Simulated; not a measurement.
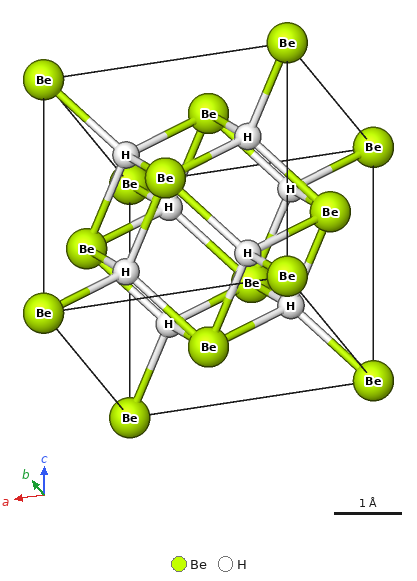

Normal modes of a crystal of BeH2 (a generated structure) at a fixed volume, space group Fm-3m (No. 225), at the zone centre. The picture is a ball-and-stick view of the conventional cell (4 times the calculation's cell), seen from a free direction. Lengths and directions refer to the drawn axes.

Theory: DFT LDA, scalar-relativistic, plane waves, PAW. Settings: plane-wave cutoff 420 eV; k-point mesh 18 × 18 × 18; occupations fermi dirac; smearing width 0.15 eV; no spin polarisation.

The frequencies depend somewhat on the k-mesh and the smearing.

**List the optical modes.**

The calculation's cell holds 3 atoms, so there are 6 optical modes, in 2 levels. The optical modes span T₁u + T₂g. No level is unstable.

```
level  symmetry  frequency (cm⁻¹)         activity
    1       T₁u               448  infrared-active
    2       T₂g              1210     Raman-active
```

The crystal is a metal, so free carriers screen the infrared response.

The displacement patterns (one member of each degenerate set):

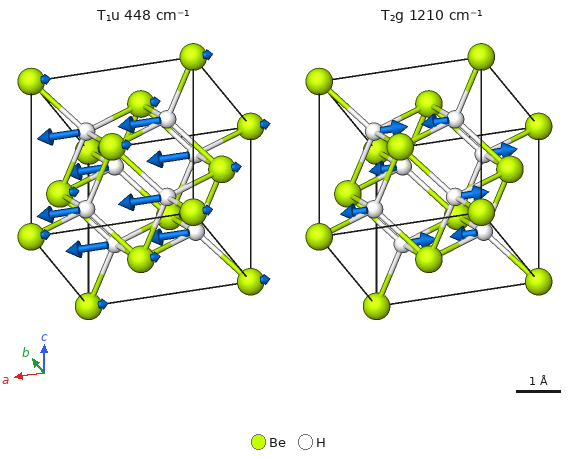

Time and hardware: the LDA phonon run behind this took 17 s of wall time on one thread of Arm Neoverse N1, with a peak memory of 0.39 GiB. The command was `dft run input.yaml --threads 1 --pin off --max-ram 1228MiB --backend cpu --events-out ev --progress --plain --runs-dir out`. The host was shared, and the program was a development build.
